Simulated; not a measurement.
InGaP2, space group I4_1/amd:1 (No. 141), a = 5.295 Å, b = 5.295 Å, c = 10.545 Å, α = 90.00°, β = 90.00°, γ = 90.00°

```tsv
site	Wyckoff	x	y	z
In	4b	0.5000	0.5000	0.0000
Ga	4a	0.0000	0.5000	0.2500
P	8e	0.0000	0.5000	0.0123
```

Source: the geometry relaxed with the program, DFT, PBEsol, plane waves, PAW.

Question: Describe the coordination of In.

Answer: InP6: a slightly distorted octahedron (coordination number 6, S = 0.20; next best trigonal prism, S = 15.3). Bonds: 4 × In–P 2.65 Å and 2 × In–P 2.77 Å. The next neighbour, not counted, lies at 3.74 Å.

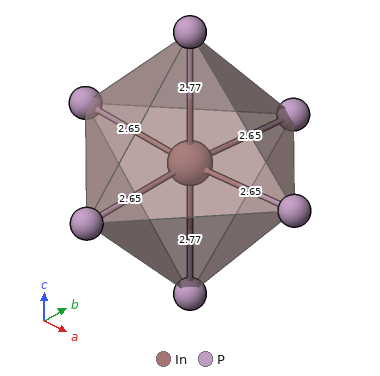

The polyhedron about In. Continuous shape measures are computed against ideal polyhedra (0 is ideal; above about 3 the distortion is strong).

Run time: a run of the PBEsol relaxation behind this (8 atoms in its input) took 28 s of wall time on 2 threads of AMD EPYC 7R13 (Zen 3), with a peak memory of 0.77 GiB. The host was shared with other jobs. The program was a development build.
